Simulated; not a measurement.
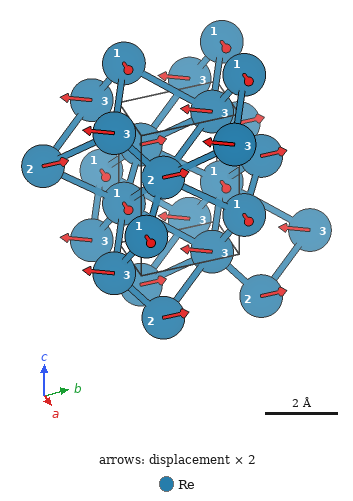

A relaxation of a crystal of Re (built on the trigonal selenium_152 type) (coarse preliminary run). The starting structure is drawn; red arrows show the displacements (the part carried along by the change of the cell is left out), 2 times their true length.

The picture is a ball-and-stick view of the cell of the calculation, seen slightly off an axis.

Case: trigonal selenium type (P3_121, No. 152).

The calculation used DFT PBE, scalar-relativistic, plane waves, PAW. Set-up: plane-wave cutoff 420 eV; k-point mesh 6 × 6 × 4; occupations gaussian; smearing width 0.1 eV; no spin polarisation; cell and atoms relaxed; force threshold 0.04 eV/Å; at most 70 steps.

Q: Describe the change and its energy.

A: After 18 accepted moves (20 points after the start) the energy has fallen by 14.359 eV per cell of the calculation. Largest force component: 26 eV/Å at the start, under 0.0001 eV/Å at the end. The pressure goes from 151.22 to −0.03 GPa. The SCF was repeated twice at an unchanged geometry on a basis and grid sized afresh for the cell, which shifted the energy by 0.186 eV per cell of the calculation at most. The largest moves relative to the cell, 0.48 Å, are those of Re1, Re2 and Re3. Re3 goes along [−1 −1 0]. The drawn cell changes as follows: a = b 3.586 → 4.472 Å (+24.7 %), c 4.069 → 2.626 Å (−35.5 %); the volume changes by +0.4 %. Among the contacts that change: Re1–Re1 4.069 → 2.626 Å, Re1–Re2 1.949 → 2.726 Å, Re1–Re2 (another image) 2.822 → 2.726 Å. Bond angles that change, for instance: Re2–Re1–Re3 103.1° → 69.8°, Re2–Re1–Re2 78.9° → 110.2°, Re2–Re1–Re3 99.0° → 69.8°. The space group (tolerance 0.01 Å) goes from P3_121 (No. 152) to R-3m (No. 166). The run took of the order of 60 core-seconds on a shared host.

Limits of the set-up: the k-point mesh may be coarse for a cell with partly filled bands.
